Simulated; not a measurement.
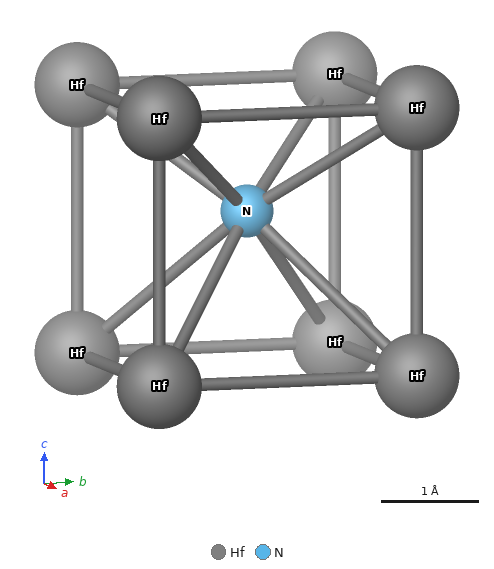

**Figure 1.** The structure (ball-and-stick view of the cell of the calculation, set on other vectors, seen slightly off an axis). Near neighbours in the crystal (not all of them lie inside the picture): Hf has 6 Hf at 2.79 Å and 8 N at 2.31 to 2.54 Å; N has 8 Hf at 2.31 to 2.54 Å.

# Run report: HfN, single-point calculation

HfN (P4mm, 2 atoms in the cell), computed with DFT PBEsol, scalar-relativistic, plane waves, PAW, no spin polarisation.

The structure was built on a prototype by a generator; it need not be a known phase. It belongs to a series of runs on one base structure; here: atom 2 (N) moved 0.2 A along x. Figures and captions count atoms from 1; the log counts them from 0 in places.

## Input
```yaml
crystal:
  lattice:
    - [2.7904350122, 0.0, 0.0]
    - [0.0, 2.7904350122, 0.0]
    - [0.0, 0.0, 2.7904350122]
  atoms:
    - { symbol: Hf, position: [0.0, 0.0, 0.0] }
    - { symbol: "N", position: [0.5716734126, 0.5, 0.5] }
basis:
  ecutwfc: 420
  ecutrho_ratio: 4
kpoints:
  mp_grid: { grid: [12, 12, 12] }
hamiltonian:
  xc: pbesol
scf:
  occupations: { method: gaussian, width: 0.05 }
output:
  forces: true
  stress: true
  eigenvalues: true
```

## What the program printed
```
Engine: dft, aarch64-unknown-linux-gnu
Pseudopotentials: kind: paw
Pseudopotential: Hf, paw, valence charge 26, recommended cutoff 420 eV (normal), Hf.paw
Pseudopotential: N, paw, valence charge 5, recommended cutoff 420 eV (normal), N.paw
Functional definition: PBEsol
  exchange = pbesol_x
  correlation = pbesol_c
Crystal: 2 atoms, lattice volume = 21.728 Å³
Basis set: ecut = 420 eV, 437 PW (Γ), exchange–correlation on 40×40×40 points (8 copies of the dense FFT grid, shifted against one another)
Bands: 20, of which v1, the nominal top of the filled ones, is band 16 counted from 1 (15 counted from 0)
Symmetry: 8 space group operations
Space group: P4mm (ITA 99), of the structure as read, at distance tolerance 2.8e-5 Å
k-points: 196 of 1728 (time reversal used)
Non-local potential: Hf, projectors of the file, l = 0: 3, l = 1: 2, l = 2: 2, l = 3: 3
Non-local potential: N, projectors of the file, l = 0: 2, l = 1: 2, l = 2: 1
PAW form: soft (Blöchl's): semilocal exchange-correlation on the pseudo side does not see the compensation charge
PAW frozen core: Hf, regenerated for the run's functional, and the local potential with it (the file was generated under x = pbe(κ = 0.804, μ = 0.2195149727645171), c = pbe(β = 0.06672455060314922))
PAW frozen core: N, regenerated for the run's functional, and the local potential with it (the file was generated under x = pbe(κ = 0.804, μ = 0.2195149727645171), c = pbe(β = 0.06672455060314922))
PAW one-centre angular grid: Hf, 590 points (default); XC on 64 Gauss nodes
PAW one-centre angular grid: N, 110 points (default); XC on 64 Gauss nodes
Initial density: superposition of atomic densities (neutral atoms: chi_scale 0, normalization atom), corrected by the library's trained network
Initial wavefunctions: pseudopotential atomic-orbital guess
Functional: x = pbesol(κ = 0.804, μ = 0.12345679012345678), c = pbesol(β = 0.046)
SCF iter   1: F=—  HF=-15978.235718 eV  |F-HF|=—  |Δ(HF+E_count)|=         —  Δρ=1.04e-2  dr2=1.76e-2  ethr=1.77e-3  ⟨swp⟩=5.2  Hψ=16396  notcnv=0
preconditioner: auto → none  [metal: Δε(μ)=0.005 eV  Ē_g=18.678 eV  σ=0.050 eV  W_gap=0.06  n_scr=6 (ndim 8)  ℏωp=42.9 eV  f_vac=0.000  D(μ)=1.13/eV (n_scr^D=6)  sad-step TF]
SCF iter   2: F=—  HF=-15978.232175 eV  |F-HF|=—  |Δ(HF+E_count)|=   3.54e-3  Δρ=5.81e-3  dr2=5.88e-3  ethr=5.69e-5  ⟨swp⟩=2.7  Hψ=8001  notcnv=0  defer=42
SCF iter   3: F=—  HF=-15978.230773 eV  |F-HF|=—  |Δ(HF+E_count)|=   1.40e-3  Δρ=1.30e-3  dr2=2.18e-4  ethr=1.90e-5  ⟨swp⟩=2.0  Hψ=6932  notcnv=0  defer=42
SCF iter   4: F=—  HF=-15978.230395 eV  |F-HF|=—  |Δ(HF+E_count)|=   3.78e-4  Δρ=3.76e-4  dr2=1.02e-5  ethr=7.04e-7  ⟨swp⟩=2.1  Hψ=6951  notcnv=0  defer=42
SCF iter   5: F=—  HF=-15978.230424 eV  |F-HF|=—  |Δ(HF+E_count)|=   2.90e-5  Δρ=5.49e-5  dr2=5.27e-7  ethr=3.29e-8  ⟨swp⟩=2.1  Hψ=6531  notcnv=0  defer=42
SCF iter   6: F=-15978.230423 eV  HF=-15978.230423 eV  |F-HF|=6.81e-8  |Δ(HF+E_count)|=   3.05e-7  Δρ=1.68e-5  dr2=5.36e-8  ethr=3.23e-10  ⟨swp⟩=7.0  Hψ=20172  notcnv=0
SCF 1 converged in 6 iterations: F = -15978.230423 eV  dr2 = 5.36e-8
  greatest PAW one-centre occupation: 0.999 electrons in one spin orbital (limit 2), on the Hf atom at site 0 (counted from 0), in its partial waves of l = 3
SCF converged after 6 iterations
Free energy (F): -15978.230423 eV
Harris-Foulkes:  -15978.230423 eV  (|F-HF|=6.81e-8)
Internal energy: -15978.228965 eV  (E = F + TS)
E sigma→0 (E₀):  -15978.229694 eV
Entropy (-TS):   -0.001459 eV (-0.729 meV/atom)
Fermi energy:    24.093698 eV
--- Per-component energies (eV) ---
  E_band       = 222.378497
  E_kinetic    = 559.933558
  E_local      = -4589.470104  (includes V_loc(G=0)·N_el)
  E_nonlocal   = -1192.646820
  E_hartree    = 2194.936437
  E_xc         = -359.723784
  E_vxc        = -345.459761  (∫ρ·V_xc dr)
  E_paw        = -6929.833449  (= ΣΔE_a)
  E_vpaw       = 1400.145233  (= ΣTr[D̂ρ^β])
  E_aug_tail   = 0.000089  (compensation charges beyond the density's cutoff)
  E_ewald      = -5662.704081
  E_core_change = 1.279190  (= ΣΔE_core)
  E_smearing   = -0.001459  (= −TS)
  E_closure    = -0.000000  (closes the sum)
  Σ components = -15978.230423   (vs F -15978.230423, Δ=0.00e0)
--- Forces (eV/Å), atoms counted from 1 ---
  atom   1  Hf     0.62590295    -0.00000000     0.00000000
  atom   2  N     -0.62637632     0.00000000     0.00000000
  max |Σ_I F_I| component: 4.73e-4 eV/Å
--- Stress (GPa, compression-positive) ---
        2.001299      -0.000000       0.000000
       -0.000000       4.822536       0.000000
        0.000000       0.000000       4.822536
  P = ⅓ Tr σ = 3.8821 GPa (38.821 kbar)
--- Band table (eV; the first three rows and the last of 196) ---
  k-point 0: bands = ["-37.7701", "-5.9189", "-5.9168", "-5.9168", "7.6830", "12.4119", "12.4146", "12.4146", "12.4583", "12.4583", "12.4607", "12.4754", "20.6606", "21.4391", "22.8714", "22.8714", "24.0354", "27.7215", "30.5947", "30.7799"]
  k-point 1: bands = ["-37.7630", "-6.0326", "-5.9077", "-5.9066", "7.8303", "12.4108", "12.4148", "12.4174", "12.4476", "12.4615", "12.4644", "12.4742", "20.6451", "21.1915", "22.7422", "23.0156", "23.9356", "28.1748", "30.4813", "30.7836"]
  k-point 2: bands = ["-37.7438", "-6.3352", "-5.8800", "-5.8785", "8.2382", "12.4006", "12.4197", "12.4240", "12.4255", "12.4664", "12.4752", "12.4760", "19.9168", "21.0880", "22.3972", "23.3450", "24.1452", "29.1689", "30.4481", "30.8086"]
  k-point 195: bands = ["-37.4643", "-6.9110", "-6.9110", "-6.8976", "10.7380", "12.4241", "12.4272", "12.4272", "12.4959", "12.4990", "12.4990", "12.9248", "16.9783", "16.9783", "17.1371", "31.2550", "31.2550", "32.3823", "34.0331", "34.0349"]
```

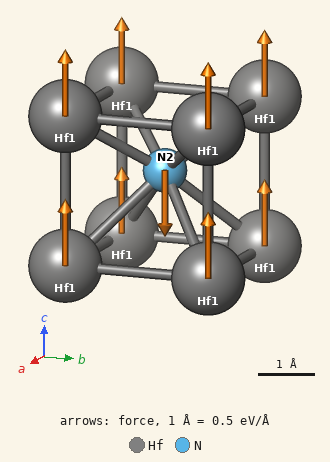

**Figure 2.** Forces on the atoms as orange arrows (ball-and-stick view of the cell of the calculation, set on other vectors, seen slightly off an axis; atoms are numbered from 1 in the order of the input). The largest act on N2 (0.63 eV/Å); Hf1 (0.63 eV/Å). The geometry is not a stationary point of this energy.

## Key numbers

- outcome: converged
- space group (tolerance 0.01 Å): P4mm (99)
- electrons treated: 31
- free energy: −15978.2304 eV
- Fermi energy: 24.094 eV
- gap on the k-point mesh: none (metallic)
- pressure: 3.88 GPa
- largest force (length of the vector): 0.626 eV/Å
- hardware: 4 threads of an Arm (aarch64) CPU, shared host
- wall time: 3.5 s (CPU time 13 s)
- peak memory: 0.39 GiB

## Remarks

Spin–orbit coupling is left out, which matters for Hf. The cell holds an odd number of electrons but the run has no spin polarisation.
